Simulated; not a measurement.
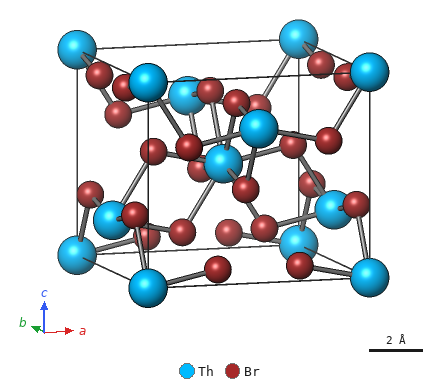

Ball-and-stick representation of a periodic structure, projected slightly off an axis. One conventional unit cell is framed, with atoms on its boundary repeated.

Edges and angles: a = 8.899 Å, b = 8.899 Å, c = 7.951 Å, α = 90.00°, β = 90.00°, γ = 90.00°.

Sticks join Br–Th up to 3.61 Å (cut-off distances).

The composition is ThBr4.

### Lattice type?

Body-centred tetragonal.

### Give the coordination environment of Th.

Each Th has eight Br at about 2.9 to 3.1 Å.

### What extended units do the bonds make?

The bonds build a three-dimensional framework.

It goes back to a structure type known for this compound. The geometry comes from a coarse first relaxation with the program, DFT PBEsol, scalar-relativistic, plane waves, PAW.

Run time: the PBEsol fixed-volume relaxation behind this (10 atoms in its input) took 9.5 s of wall time on 8 threads of Arm Neoverse V1. The host was shared, so the time is rough. The program was a development build.
